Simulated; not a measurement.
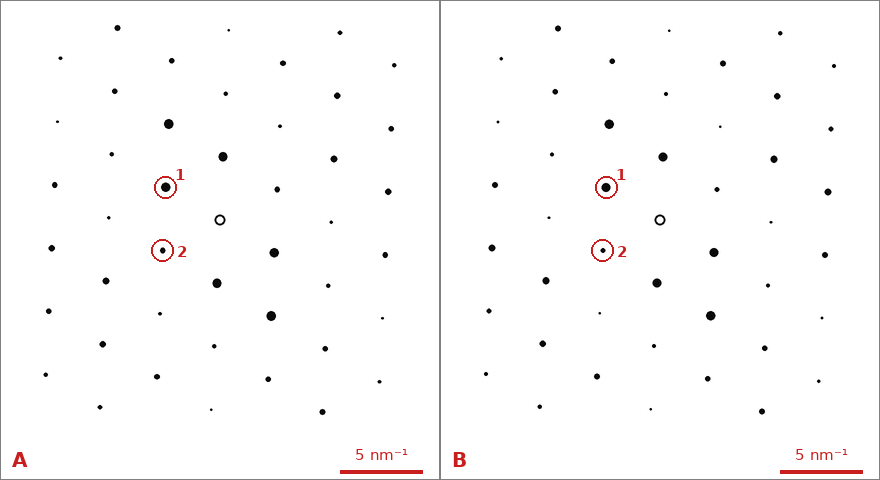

Kinematic electron diffraction patterns (200 kV, B = 0.5 Å², same scale) along [001] of the run's own cell, for the start and the end of one relaxation of BAs with the program, DFT PBE, scalar-relativistic, plane waves, PAW. k mesh 18×18×18. The start is a generated model structure, and the relaxation ends in the nearest stationary point of its symmetry, not necessarily the ground state. Spot 1 is -1 0 0 and spot 2 is -1 -1 0 in both.

Start structure:

```
B As
1.0
     1.49794    0.86484    7.03567
    -1.49794    0.86484    7.03567
     0.00000   -1.72967    7.03567
B As
2 2
Direct
  0.16812 0.16812 0.16812
  0.83188 0.83188 0.83188
  0.40850 0.40850 0.40850
  0.59150 0.59150 0.59150
```

**Which pattern belongs to the start structure, and which to the relaxed one?**

A is the start: its cell gives d(1) = 2.575 Å, d(2) = 2.519 Å and an angle of 59.3°. The spot positions hardly differ, so the intensities decide: those computed from the start structure match A, and B is the relaxed structure.

**Name reflections whose intensity changes strongly on relaxation.**

1 1 0 goes from 10 to 5.6 % of the strongest spot.

**Summarise the relaxation behind the change.**

The volume changed by -2.8 % to 13.28 Å³ an atom; with the mean shift removed, the atoms moved by up to 0.11 Å relative to the cell; the space group stayed R-3m (No. 166); the free energy fell by 6.4 meV an atom. Relaxed cell: a = 7.009 Å, b = 7.009 Å, c = 7.009 Å, α = 24.76°, β = 24.76°, γ = 24.76°.

Time and hardware: the PBE cell relaxation behind this (4 atoms in its input) took 5.5 min on one thread of Arm Neoverse V2, with a peak memory of 0.8 GiB. Command: `dft run input.yaml --threads 1 --pin off --max-ram 2560MiB --backend cpu --events-out ev --progress --plain --runs-dir out`. The host was shared, and the program was a development build.
